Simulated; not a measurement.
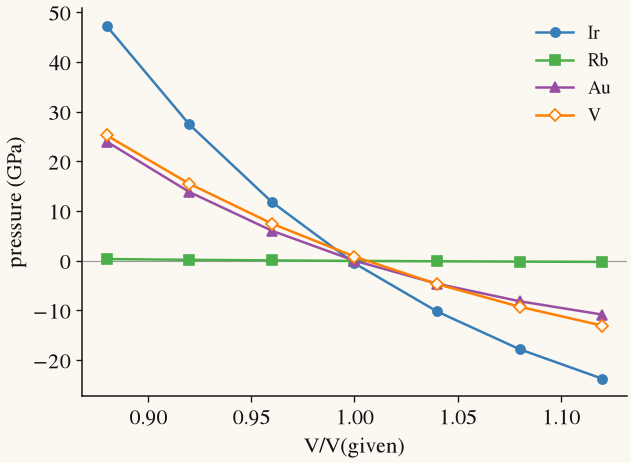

The picture above shows the pressure against V/V(given), with one curve for each element, for Au, Ir, Rb and V (all in space group Pm-3m (No. 221)).

How it was computed, with an electronic-structure code: plane-wave DFT, scalar-relativistic PAW made under PBE with cores redone for the functional, no dispersion; the given relaxed cell is scaled uniformly, energy at zero smearing counts from the unscaled cell, pressure at the given Fermi-Dirac smearing is positive in compression. Level: PBEsol, no spin polarisation.

wave cutoff 420 eV; smearing width 0.1 eV.

Settings that differ: Ir: k mesh 14×14×14; Rb: k mesh 8×8×8; Au: k mesh 13×13×13; V: k mesh 15×15×15; V(given) differs: Ir 16.44 Å³/atom, Rb 94.07 Å³/atom, Au 19.56 Å³/atom, V 14.01 Å³/atom.

> Order the curves by fitted bulk modulus, smallest first.

Rb 2, Au 131, V 147, Ir 276 GPa.

> For Ir: read off the course of the pressure.

It falls from 47.24 GPa at V/V(given) 0.88 to −23.73 GPa at 1.12, and changes sign near 1.00.

The computed values:

Ir:
```tsv
V/V(given)	pressure (GPa)
0.88	47.24
0.92	27.44
0.96	11.82
1.00	-0.50
1.04	-10.20
1.08	-17.80
1.12	-23.73
```

Rb:
```tsv
V/V(given)	pressure (GPa)
0.88	0.35
0.92	0.20
0.96	0.08
1.00	-0.02
1.04	-0.10
1.08	-0.16
1.12	-0.22
```

Au:
```tsv
V/V(given)	pressure (GPa)
0.88	23.98
0.92	13.85
0.96	6.05
1.00	0.02
1.04	-4.61
1.08	-8.14
1.12	-10.82
```

V:
```tsv
V/V(given)	pressure (GPa)
0.88	25.23
0.92	15.51
0.96	7.49
1.00	0.84
1.04	-4.68
1.08	-9.25
1.12	-13.04
```

Cost: 28 timed runs behind this (PBEsol equation of state) took 0.59 to 1.4 s of wall time each (median 0.89 s), on 2 threads of Arm Neoverse V2 (where recorded). Some hosts were shared, and the program was a development build.
